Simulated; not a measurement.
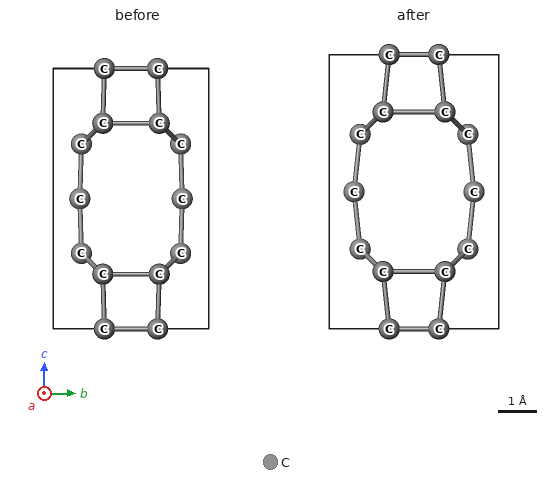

The structure of solid C (a generated structure, set up in Immm) (coarse preliminary run) before (left) and after (right) a relaxation, at one scale.

Style: ball-and-stick. Shown: the conventional cell (2 times the calculation's cell), along the a axis. Lengths and directions refer to the drawn axes.

All numbers below come from DFT PBE, scalar-relativistic, plane waves, PAW.

Input file:
```yaml
crystal:
  lattice:
    - [-1.22032379, 2.06741568, 3.45996679]
    - [1.22032379, -2.06741568, 3.45996679]
    - [1.22032379, 2.06741568, -3.45996679]
  atoms:
    - { symbol: C, position: [0.32903363, 0.0, 0.32903363] }
    - { symbol: C, position: [0.67096637, 0.0, 0.67096637] }
    - { symbol: C, position: [0.89157211, 0.21019186, 0.68138025] }
    - { symbol: C, position: [0.47118839, 0.78980814, 0.68138025] }
    - { symbol: C, position: [0.52881161, 0.21019186, 0.31861975] }
    - { symbol: C, position: [0.10842789, 0.78980814, 0.31861975] }
basis:
  ecutwfc: 420
kpoints:
  mp_grid: { grid: [8, 8, 8] }
hamiltonian:
  xc: pbe
scf:
  occupations: { method: gaussian, width: 0.1 }
  lower_state_search: "off"
output:
  forces: true
  stress: true
  eigenvalues: true
relax:
  adjacent_minimum: "off"
  f_tol: 0.04
  max_steps: 70
  cell: { stress_tol: 0.4 }
```

Launched with:
```bash
dft run input.yaml --threads 1 --pin off --max-ram 2560MiB --backend cpu --events-out ev --progress --plain --runs-dir out
```

> Summarise the run.

The largest moves relative to the cell, 0.11 Å, are those of C1 and C2. C2 goes along −b. Cell: a 2.441 → 2.599 Å (+6.5 %), b 4.135 → 4.505 Å (+9.0 %), c 6.920 → 7.291 Å (+5.4 %). Volume +22.3 %. Among the contacts that change: C3–C5 1.500 → 1.645 Å, C3–C6 1.454 → 1.554 Å, C1–C2 1.414 → 1.318 Å, C1–C5 1.455 → 1.534 Å. Bond angles that change, for instance: C5–C1–C6 176.6° → 167.8°, C2–C1–C5 91.7° → 96.1°, C2–C4–C6 88.3° → 83.9°. The space group stays Immm (No. 71). Over 9 accepted moves (11 points after the start) the energy falls by 282 meV per atom. The largest force component goes from 2.8 to 0.007 eV/Å. The pressure goes from 67.19 to 0.01 GPa. The SCF was repeated twice at an unchanged geometry on a basis and grid sized afresh for the cell, which shifted the energy by 15.2 meV per atom at most.

The PBE cell relaxation behind this (6 atoms in its input) took 1.9 min of wall time on one thread of Intel Xeon at 2.5 GHz (Skylake/Cascade Lake), with a peak memory of 0.38 GiB. The host was shared, and the program was a development build.
